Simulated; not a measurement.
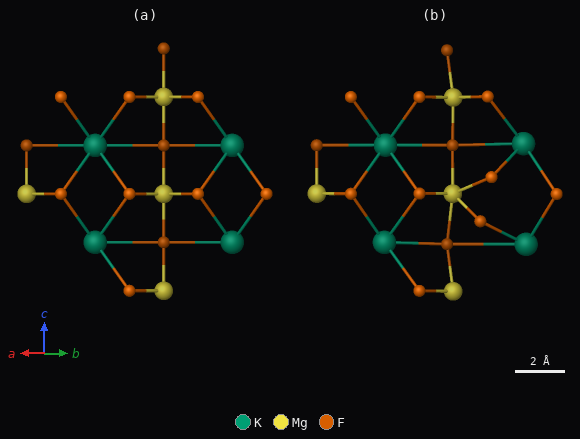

Left: perfect KMgF3. Right: the same region with a pair of point defects, after relaxing the atoms in a supercell of 40 sites. The picture is a ball-and-stick view of the atoms within 5.4 Å of one point, in a slice 4.2 Å thick across the line of sight, seen along [110].

Level of theory: DFT, PBEsol, PAW, plane waves. Settings: plane-wave cutoff 420 eV; k-point mesh 1 × 1 × 1; mesh shifted by (0.25, 0.25, 0.25); collinear spin. Fermi-Dirac smearing of 0.01 eV. The axes drawn are those of the host's conventional cell.

Which defect is it?

A magnesium atom is replaced by fluorine and an extra magnesium atom is put between the host's atoms (an interstitial), the two sites 2.8 Å apart.

The charge state of the cell is 0.

How does the lattice respond?

In the host the Mg atom has 6 F at 2.00 Å; the F atom ends with 2 F at 1.93 to 2.16 Å, 1 Mg at 1.97 Å. The Mg atom starts at a place that has, in the undisturbed host, about 4 F at 1.99 to 2.00 Å, 2 K at 1.99 to 2.00 Å around it and ends with 6 F at 1.94 to 2.11 Å. Of the host's atoms, a fluorine atom moves furthest from its site, by 0.71 Å. The F atom itself moves about 1.92 Å from where it was put, the exact value depending on how a shift of the host is counted. The Mg atom itself moves about 2.80 Å from where it was put, the exact value depending on how a shift of the host is counted. The cell's net moment is 1.00 μB.

Limits of the set-up: the periodic images lie only 8.0 Å apart, so the values are limited by the cell's size.

The PBEsol relaxation behind this (41 atoms in its input) needed 58 s of wall time on 8 threads of Intel Xeon 6975P-C. Launch command: `dft run in.yaml --threads 8 --pin off --max-ram 13300MiB --runs-dir r --events-out ev --progress --plain`. The machine was shared, and the program was a development build.
